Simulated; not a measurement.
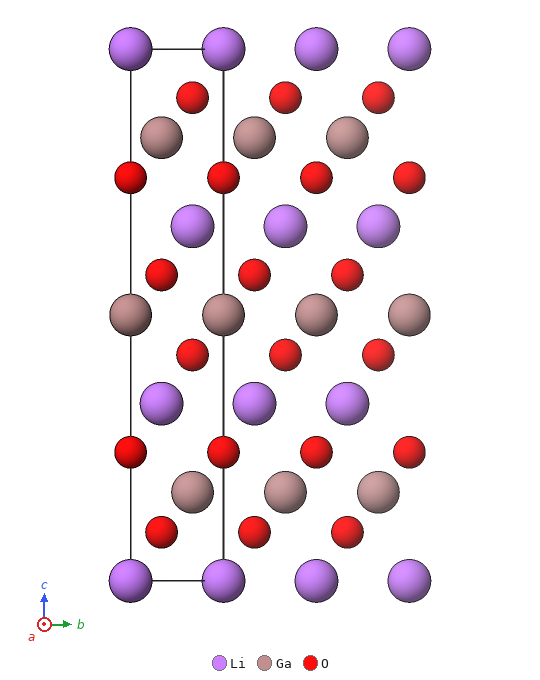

The picture looks along a close-packed row of the hexagonal mesh; c points upwards. Every atom sits on one of the three columns of the mesh; call them A, B, C in the order in which they first turn up. The sequence starts with the first layer at or above the cell's origin.

LiGaO₂: the geometry relaxed with DFT, PBEsol, plane waves, PAW; the starting structure was generated, so it need not be a known form of this composition.

List the layers of one repeat.

Answer. Li(A) – O(B) – Ga(C) – O(A) – Li(B) – O(C) – Ga(A) – O(B) – Li(C) – O(A) – Ga(B) – O(C) (twelve layers in 14.43 Å).

How are the O layers alone stacked?

Answer. O layers alone: BACBAC, the cubic close-packed type.

Which positions between or in the O layers do the other atoms fill?

Answer. Ga: three octahedral sites; Li: three octahedral sites (per hexagonal cell).

What short polytype symbol fits?

Answer. Polytype symbol O3, Delmas's symbol (site of Li and number of slabs in the repeat).

Timing: the PBEsol relaxation behind this (4 atoms in its input) took 34 s of wall time on 2 threads of Arm Neoverse N1. The command was `dft run input.yaml --threads 2 --pin off --max-ram 2211MiB --backend cpu --events-out ev --progress --plain --runs-dir out`. The host was shared with other jobs. The program was a development build.
